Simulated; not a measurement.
**Geometry relaxation of GdB6 (part 1 of 2)**

- system: GdB6 (Pm-3m, 7 atoms in the cell)
- method: DFT PBEsol, scalar-relativistic, plane waves, PAW, spin-polarised

The structure was built on a prototype by a generator; it need not be a known phase. Figures and captions count atoms from 1; the log counts them from 0 in places.

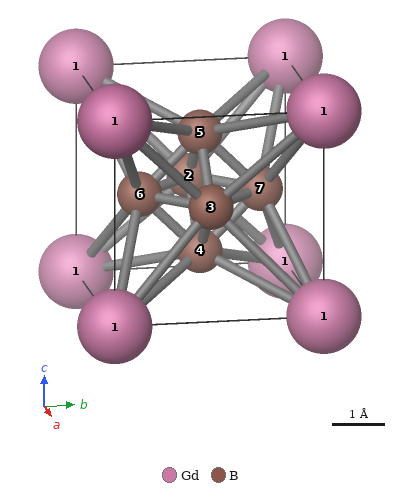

*The starting structure (ball-and-stick view of the cell of the calculation, seen slightly off an axis; atoms are numbered from 1 in the order of the input). An atom can appear more than once, as a periodic image.*

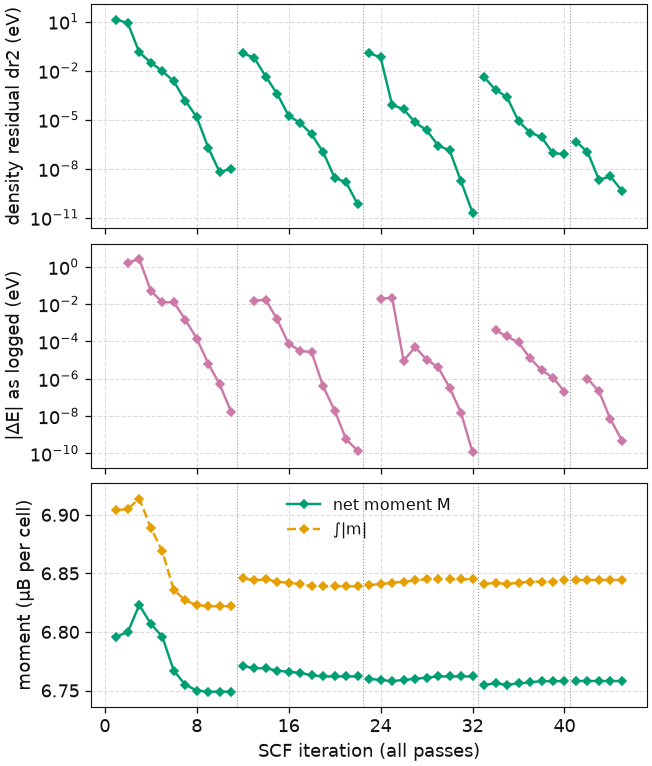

*Convergence of the self-consistent field: density residual dr2, size of the energy change and magnetic moment against the SCF iteration. The dotted lines part the SCF passes of the relaxation: geometry steps, rejected trials and re-solves on a re-selected basis.*

The 5 passes take 5 to 11 iterations each, 45 in all. The net moment stays at 6.8 μB per cell.

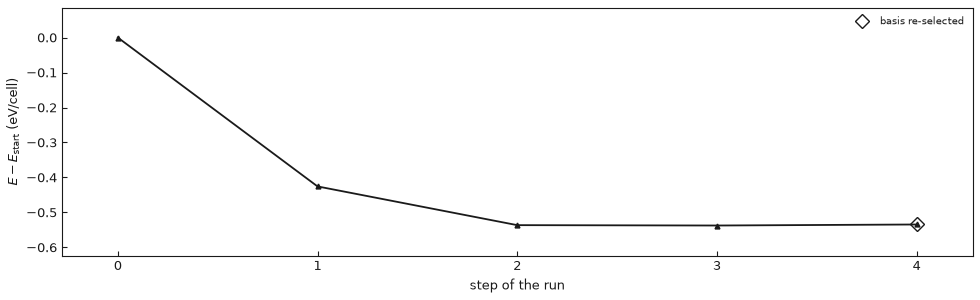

*Progress of the relaxation, step by step (the first geometry is step 0 here and step 1 in the log).*

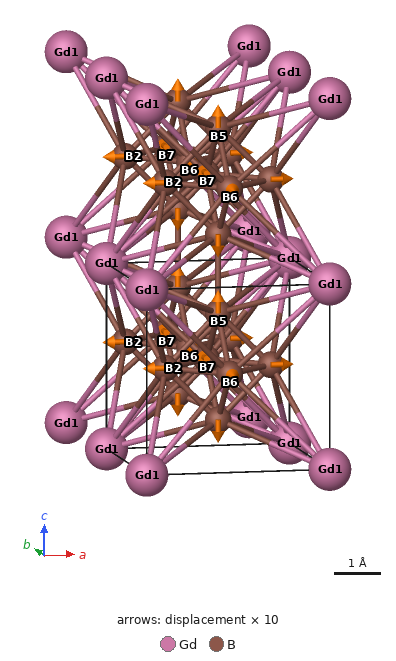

*The starting structure with the displacements (without the part carried along by the change of the cell) as orange arrows, magnified 10 times (ball-and-stick view of the cell of the calculation, repeated 1 × 2 × 2, seen slightly off an axis).*

Over 3 geometry steps the energy falls by 0.537 eV per cell of the calculation. Largest force component: 3.3 eV/Å at the start, 0.02 eV/Å at the end. The pressure goes from 0.55 to −0.31 GPa. The largest moves relative to the cell, 0.051 Å, are those of B2, B3, B4, B5, B6 and B7. Gd stays in place. Cell: a = b = c 4.126 → 4.090 Å (−0.9 %). Volume −2.6 %. Distances before and after: B2–B3 1.747 → 1.629 Å, B2–B4 1.682 → 1.740 Å, Gd1–B2 3.045 → 3.005 Å. The space group stays Pm-3m (No. 221). A last SCF at the same geometry on a re-selected plane-wave basis shifts the energy by +2.9 meV per cell of the calculation. (Atoms are counted from 1 in the order of the input.)

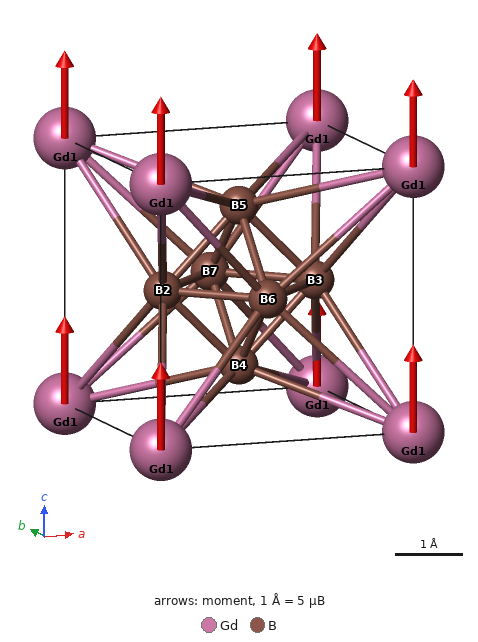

*Magnetic moments of the sites as red arrows (ball-and-stick view of the cell of the calculation, seen slightly off an axis; atoms are numbered from 1 in the order of the input); small moments hardly show. The run is collinear, so the axis drawn is arbitrary.*

Site moments: Gd1 (6.75 μB). They are counted near the atoms and needn't add up to the moment of the cell.

The input and output of the run follow.

Input:
```yaml
crystal:
  lattice:
    - [4.12566651, 0.0, 0.0]
    - [0.0, 4.12566651, 0.0]
    - [0.0, 0.0, 4.12566651]
  atoms:
    - { symbol: Gd, position: [0.0, 0.0, 0.0], spin: 7.38 }
    - { symbol: B, position: [0.2117, 0.5, 0.5] }
    - { symbol: B, position: [0.7883, 0.5, 0.5] }
    - { symbol: B, position: [0.5, 0.5, 0.2117] }
    - { symbol: B, position: [0.5, 0.5, 0.7883] }
    - { symbol: B, position: [0.5, 0.2117, 0.5] }
    - { symbol: B, position: [0.5, 0.7883, 0.5] }
basis:
  ecutwfc: 420
kpoints:
  mp_grid: { grid: [6, 6, 6] }
hamiltonian:
  xc: pbesol
scf:
  occupations: { method: gaussian, width: 0.1 }
output:
  forces: true
  stress: true
  eigenvalues: true
  populations: true
  hubbard: { sites: [{ species: Gd, l: f }] }
magnetization:
  spin_polarized: true
relax:
  adjacent_minimum: "off"
  f_tol: 0.05
  max_steps: 80
  cell: { stress_tol: 0.5 }
```

Run as:
```bash
dft run input.yaml --threads 8 --pin off --max-ram 14336MiB --backend cpu --events-out ev --progress --plain --runs-dir out
```

What the program printed:
```
Gd: projections on atomic orbitals take those of the free atom [Kr 4d10] 4f7 5s2 5p6 5d1 6s2, of charge +0.00 (hamiltonian.pseudopotentials.projection_atoms); the dataset's partial waves leave at most 2.5e-4 of an orbital's norm unspanned inside its sphere
Engine: dft, aarch64-unknown-linux-gnu
Pseudopotentials: kind: paw
Pseudopotential: Gd, paw, valence charge 18, recommended cutoff 420 eV (normal), Gd.paw
Pseudopotential: B, paw, valence charge 3, recommended cutoff 420 eV (normal), B.paw
Functional definition: PBEsol
  exchange = pbesol_x
  correlation = pbesol_c
Crystal: 7 atoms, lattice volume = 70.223 Å³
Basis set: ecut = 420 eV, 1357 PW (Γ), exchange–correlation on 60×60×60 points (8 copies of the dense FFT grid, shifted against one another)
Bands: 29, of which v1, the nominal top of the filled ones, is band 18 counted from 1 (17 counted from 0)
Symmetry: 48 space group operations
Space group: Pm-3m (ITA 221), of the structure as read, at distance tolerance 4.1e-5 Å
Magnetic group: BNS 221.92 (UNI 1594), of the structure as read, at distance tolerance 4.1e-5 Å
k-points: 20 of 216
Non-local potential: Gd, projectors of the file, l = 0: 3, l = 1: 2, l = 2: 2, l = 3: 3
Non-local potential: B, projectors of the file, l = 0: 2, l = 1: 2, l = 2: 1
PAW form: soft (Blöchl's): semilocal exchange-correlation on the pseudo side does not see the compensation charge
PAW frozen core: Gd, regenerated for the run's functional, and the local potential with it (the file was generated under x = pbe(κ = 0.804, μ = 0.2195149727645171), c = pbe(β = 0.06672455060314922))
PAW frozen core: B, regenerated for the run's functional, and the local potential with it (the file was generated under x = pbe(κ = 0.804, μ = 0.2195149727645171), c = pbe(β = 0.06672455060314922))
PAW one-centre angular grid: Gd, 590 points (default); XC on 64 Gauss nodes
PAW one-centre angular grid: B, 110 points (default); XC on 64 Gauss nodes
Initial density: superposition of atomic densities (chi_scale 0.1, normalization cell, long waves kept (reshape's long-wave potential 0.00 eV rms))
Starting moments: Σ|m| = 7.38 μB on 1 of 7 sites
Initial wavefunctions: pseudopotential atomic-orbital guess
Functional: x = pbesol(κ = 0.804, μ = 0.12345679012345678), c = pbesol(β = 0.046)
SCF iter   1: F=—  HF=-10150.889179 eV  |F-HF|=—  |Δ(HF+E_count)|=         —  Δρ=4.92e-2 (↑4.47e-2 ↓4.92e-2)  dr2=1.32e1  dr2_m=1.61e-1  M=6.796 μB ∫|m|=6.904 μB  β_m=0.30  ethr=3.10e-3  ⟨swp⟩=5.9  Hψ=5399  notcnv=0
Mixer restart at iter 1: flushing history
preconditioner: auto → Kerker (q_TF=auto, 2.441 Å⁻¹)  [metal: Δε(μ)=0.075 eV  Ē_g=12.321 eV  σ=0.100 eV  W_gap=0.40  n_scr=18 (ndim 8)  ℏωp=25.8 eV  f_vac=0.000  D(μ)=1.70/eV (n_scr^D=6)]
spin=Collinear: Kerker preconditioning applied to the charge; magnetization (m = ρ↑ − ρ↓) channel mixes plain (no charge-response kernel on spin).
SCF iter   2: F=—  HF=-10149.247816 eV  |F-HF|=—  |Δ(HF+E_count)|=    1.64e0  Δρ=3.68e-2 (↑3.41e-2 ↓3.68e-2)  dr2=8.03e0  dr2_m=9.71e-2  M=6.800 μB ∫|m|=6.905 μB  β_m=0.65  ethr=3.10e-3  ⟨swp⟩=3.2  Hψ=2243  notcnv=0  defer=101
SCF iter   3: F=—  HF=-10146.676400 eV  |F-HF|=—  |Δ(HF+E_count)|=    2.57e0  Δρ=7.40e-3 (↑7.40e-3 ↓5.74e-3)  dr2=1.31e-1  dr2_m=2.41e-3  M=6.823 μB ∫|m|=6.914 μB  β_m=0.61  ethr=3.10e-3  ⟨swp⟩=3.9  Hψ=2747  notcnv=0  defer=103
SCF iter   4: F=—  HF=-10146.624694 eV  |F-HF|=—  |Δ(HF+E_count)|=   5.17e-2  Δρ=4.04e-3 (↑3.27e-3 ↓4.04e-3)  dr2=3.12e-2  dr2_m=4.64e-4  M=6.807 μB ∫|m|=6.889 μB  β_m=0.70  ethr=3.63e-4  ⟨swp⟩=2.9  Hψ=2618  notcnv=0  defer=142
SCF iter   5: F=—  HF=-10146.637105 eV  |F-HF|=—  |Δ(HF+E_count)|=   1.24e-2  Δρ=2.63e-3 (↑1.38e-3 ↓2.63e-3)  dr2=9.35e-3  dr2_m=9.42e-4  M=6.796 μB ∫|m|=6.869 μB  β_m=0.85  ethr=8.68e-5  ⟨swp⟩=2.2  Hψ=1666  notcnv=0  defer=142
SCF iter   6: F=—  HF=-10146.649714 eV  |F-HF|=—  |Δ(HF+E_count)|=   1.26e-2  Δρ=1.55e-3 (↑4.47e-4 ↓1.55e-3)  dr2=2.23e-3  dr2_m=4.91e-4  M=6.767 μB ∫|m|=6.836 μB  β_m=0.92  ethr=2.60e-5  ⟨swp⟩=2.0  Hψ=1992  notcnv=0  defer=142
SCF iter   7: F=—  HF=-10146.651184 eV  |F-HF|=—  |Δ(HF+E_count)|=   1.47e-3  Δρ=3.92e-4 (↑1.51e-4 ↓3.92e-4)  dr2=1.46e-4  dr2_m=2.85e-5  M=6.755 μB ∫|m|=6.827 μB  β_m=0.96  ethr=6.18e-6  ⟨swp⟩=2.0  Hψ=2014  notcnv=0  defer=142
SCF iter   8: F=—  HF=-10146.651325 eV  |F-HF|=—  |Δ(HF+E_count)|=   1.41e-4  Δρ=1.00e-4 (↑4.48e-5 ↓1.00e-4)  dr2=1.44e-5  dr2_m=1.15e-6  M=6.750 μB ∫|m|=6.823 μB  β_m=0.98  ethr=4.05e-7  ⟨swp⟩=2.0  Hψ=1994  notcnv=0  defer=138
SCF iter   9: F=—  HF=-10146.651332 eV  |F-HF|=—  |Δ(HF+E_count)|=   6.49e-6  Δρ=1.48e-5 (↑7.55e-6 ↓1.48e-5)  dr2=1.93e-7  dr2_m=3.32e-8  M=6.749 μB ∫|m|=6.822 μB  β_m=0.99  ethr=4.01e-8  ⟨swp⟩=2.0  Hψ=1885  notcnv=0  defer=138
SCF iter  10: F=—  HF=-10146.651332 eV  |F-HF|=—  |Δ(HF+E_count)|=   4.92e-7  Δρ=2.30e-6 (↑1.48e-6 ↓2.30e-6)  dr2=6.02e-9  dr2_m=1.14e-9  M=6.749 μB ∫|m|=6.822 μB  β_m=1.00  ethr=5.37e-10  ⟨swp⟩=2.0  Hψ=1917  notcnv=0  defer=133
SCF iter  11: F=-10146.651332 eV  HF=-10146.651332 eV  |F-HF|=8.67e-9  |Δ(HF+E_count)|=   1.61e-8  Δρ=3.48e-6 (↑6.95e-7 ↓3.48e-6)  dr2=1.02e-8  dr2_m=1.62e-9  M=6.749 μB ∫|m|=6.822 μB  ethr=1.67e-11  ⟨swp⟩=9.1  Hψ=5671  notcnv=0
SCF 1 converged in 11 iterations: F = -10146.651332 eV  dr2 = 1.02e-8
  greatest PAW one-centre occupation: 0.998 electrons in one spin orbital (limit 2), on the Gd atom at site 0 (counted from 0), in its partial waves of l = 0
relax step   1: F+E_penalty+E_count = -10146.65133215 eV  Δ(F+E_penalty+E_count) = +0.000e0 eV  max|allowed force component| = 3.332e0 eV/Å  Δτ_max = 0.0000 Å  P = +0.546 GPa  Ω = 70.223 Å³  (11 SCF iters, dr2 threshold 1.00e-7 eV, accepted)
Crystal: 7 atoms, lattice volume = 67.406 Å³
Initial density: handed on by an earlier stage of this run
Starting moments: Σ|m| = 7.38 μB on 1 of 7 sites; this step starts from the density that it was given
Initial wavefunctions: those handed on with the density
iter 1 solved again at ethr=3.24e-4 eV; its pass at ethr=3.10e-3 eV (dr2=1.17e-1 eV) is discarded
SCF iter   1: F=—  HF=-10147.110640 eV  |F-HF|=—  |Δ(HF+E_count)|=         —  Δρ=9.57e-3 (↑6.94e-3 ↓9.57e-3)  dr2=1.17e-1  dr2_m=1.91e-2  M=6.771 μB ∫|m|=6.846 μB  β_m=0.30  ethr=3.24e-4  ⟨swp⟩=1.0  Hψ=6455  notcnv=0
preconditioner: auto → Kerker (q_TF=auto, 2.457 Å⁻¹)  [metal: Δε(μ)=0.068 eV  Ē_g=11.688 eV  σ=0.100 eV  W_gap=0.37  n_scr=18 (ndim 8)  ℏωp=26.4 eV  f_vac=0.000  D(μ)=1.66/eV (n_scr^D=6)]
spin=Collinear: Kerker preconditioning applied to the charge; magnetization (m = ρ↑ − ρ↓) channel mixes plain (no charge-response kernel on spin).
SCF iter   2: F=—  HF=-10147.095570 eV  |F-HF|=—  |Δ(HF+E_count)|=   1.51e-2  Δρ=6.77e-3 (↑5.41e-3 ↓6.77e-3)  dr2=6.13e-2  dr2_m=1.10e-2  M=6.769 μB ∫|m|=6.844 μB  β_m=0.65  ethr=3.24e-4  ⟨swp⟩=1.5  Hψ=1336  notcnv=0
SCF iter   3: F=—  HF=-10147.078469 eV  |F-HF|=—  |Δ(HF+E_count)|=   1.71e-2  Δρ=1.40e-3 (↑8.85e-4 ↓1.40e-3)  dr2=4.35e-3  dr2_m=6.65e-5  M=6.769 μB ∫|m|=6.845 μB  β_m=0.55  ethr=1.70e-4  ⟨swp⟩=2.2  Hψ=1956  notcnv=0
SCF iter   4: F=—  HF=-10147.076965 eV  |F-HF|=—  |Δ(HF+E_count)|=   1.50e-3  Δρ=2.88e-4 (↑2.88e-4 ↓2.77e-4)  dr2=3.76e-4  dr2_m=3.02e-6  M=6.767 μB ∫|m|=6.843 μB  β_m=0.78  ethr=1.21e-5  ⟨swp⟩=2.0  Hψ=2149  notcnv=0  defer=2
SCF iter   5: F=—  HF=-10147.076893 eV  |F-HF|=—  |Δ(HF+E_count)|=   7.24e-5  Δρ=1.52e-4 (↑6.33e-5 ↓1.52e-4)  dr2=1.72e-5  dr2_m=2.67e-6  M=6.766 μB ∫|m|=6.842 μB  β_m=0.78  ethr=1.05e-6  ⟨swp⟩=2.2  Hψ=1859  notcnv=0  defer=2
SCF iter   6: F=—  HF=-10147.076925 eV  |F-HF|=—  |Δ(HF+E_count)|=   3.18e-5  Δρ=1.15e-4 (↑3.56e-5 ↓1.15e-4)  dr2=6.34e-6  dr2_m=2.41e-6  M=6.765 μB ∫|m|=6.841 μB  β_m=0.89  ethr=4.77e-8  ⟨swp⟩=2.0  Hψ=1718  notcnv=0  defer=1
SCF iter   7: F=—  HF=-10147.076950 eV  |F-HF|=—  |Δ(HF+E_count)|=   2.58e-5  Δρ=3.13e-5 (↑1.39e-5 ↓3.13e-5)  dr2=1.25e-6  dr2_m=1.26e-7  M=6.763 μB ∫|m|=6.839 μB  β_m=0.95  ethr=1.76e-8  ⟨swp⟩=2.0  Hψ=1872  notcnv=0  defer=1
SCF iter   8: F=—  HF=-10147.076951 eV  |F-HF|=—  |Δ(HF+E_count)|=   3.86e-7  Δρ=8.33e-6 (↑5.31e-6 ↓8.33e-6)  dr2=1.02e-7  dr2_m=2.87e-9  M=6.762 μB ∫|m|=6.839 μB  β_m=0.97  ethr=3.47e-9  ⟨swp⟩=2.0  Hψ=1877  notcnv=0  defer=1
iter 9 did not close the SCF: its close was put off until two iterations running show no level that it waits for move by more than its bar (scf_convergence_deferred on its scf_iter line)
SCF iter   9: F=-10147.076951 eV  HF=-10147.076951 eV  |F-HF|=2.00e-10  |Δ(HF+E_count)|=   1.96e-8  Δρ=1.13e-6 (↑9.13e-7 ↓1.13e-6)  dr2=2.82e-9  dr2_m=1.06e-10  M=6.762 μB ∫|m|=6.839 μB  β_m=0.99  ethr=2.83e-10  ⟨swp⟩=4.6  Hψ=4553  notcnv=0
iter 10 did not close the SCF: its close was put off until two iterations running show no level that it waits for move by more than its bar (scf_convergence_deferred on its scf_iter line)
SCF iter  10: F=-10147.076951 eV  HF=-10147.076951 eV  |F-HF|=1.47e-9  |Δ(HF+E_count)|=  5.64e-10  Δρ=1.47e-6 (↑2.24e-7 ↓1.47e-6)  dr2=1.46e-9  dr2_m=3.29e-10  M=6.762 μB ∫|m|=6.839 μB  β_m=0.99  ethr=7.84e-12  ⟨swp⟩=1.0  Hψ=3102  notcnv=0
SCF iter  11: F=-10147.076951 eV  HF=-10147.076951 eV  |F-HF|=6.00e-11  |Δ(HF+E_count)|=  1.38e-10  Δρ=3.05e-7 (↑3.84e-8 ↓3.05e-7)  dr2=6.75e-11  dr2_m=1.36e-11  M=6.762 μB ∫|m|=6.839 μB  ethr=4.07e-12  ⟨swp⟩=1.0  Hψ=2635  notcnv=0
SCF 2 converged in 11 iterations: F = -10147.076951 eV  dr2 = 6.75e-11
relax step   2: F+E_penalty+E_count = -10147.07695090 eV  Δ(F+E_penalty+E_count) = -4.256e-1 eV  max|allowed force component| = 1.619e0 eV/Å  Δτ_max = 0.0307 Å  P = +4.129 GPa  Ω = 67.406 Å³  energy of the carried Pulay correction = +4.686e-3 eV  (11 SCF iters, dr2 threshold 7.00e-7 eV, accepted)
Crystal: 7 atoms, lattice volume = 67.800 Å³
iter 1 solved again at ethr=3.31e-4 eV; its pass at ethr=3.10e-3 eV (dr2=1.19e-1 eV) is discarded
```

Cost: the PBEsol cell relaxation behind this (7 atoms in its input) took 5.6 s on 8 threads of Arm Neoverse V2, with a peak memory of 0.48 GiB. The host was shared, so the time is rough. The program was a development build.
